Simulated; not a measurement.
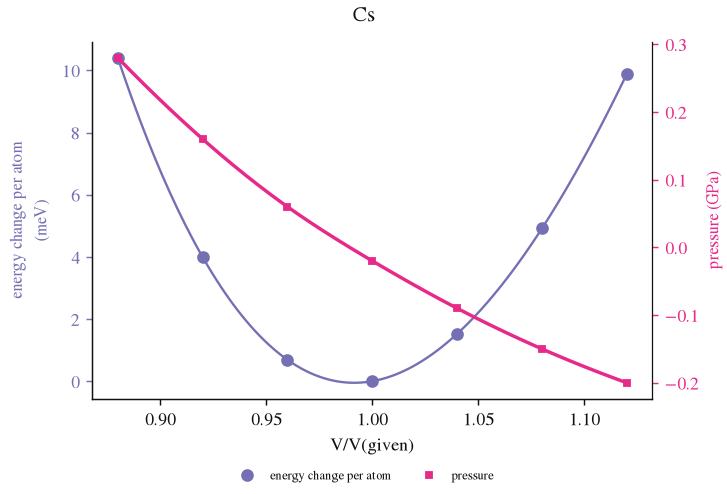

Energy change per atom and pressure against V/V(given) for Cs, space group P6_3/mmc (No. 194).

V(given) is 110.45 Å³/atom.

A third-order Birch–Murnaghan fit gives V0 = 109.50 Å³/atom, B0 = 2.05 GPa and B′ = 3.2. The energy change per atom is 10.40 meV at V/V(given) 0.88 and 9.88 meV at 1.12; the lowest computed point is at V/V(given) 1.00 (0.00 meV), in a single well. The pressure falls from 0.28 GPa at V/V(given) 0.88 to −0.20 GPa at 1.12, and changes sign near 0.99.

Method: plane-wave DFT, scalar-relativistic PAW made under PBE with cores redone for the functional, no dispersion; the given relaxed cell is scaled uniformly, energy at zero smearing counts from the unscaled cell, pressure at the given Fermi-Dirac smearing is positive in compression. Level: PBEsol, no spin polarisation.

```tsv
setting	value
wave cutoff	420 eV
smearing width	0.1 eV
k mesh	8×8×4
```

Cell as given: a = 5.385 Å, b = 5.385 Å, c = 8.794 Å, α = 90.00°, β = 90.00°, γ = 120.00°; 2 atoms.

Timing: 7 timed runs behind this (PBEsol equation of state; inputs of 2 atoms) needed 3.2 to 6.6 s of wall time each (median 3.7 s), on 2 threads (processor not recorded). The program was a development build.
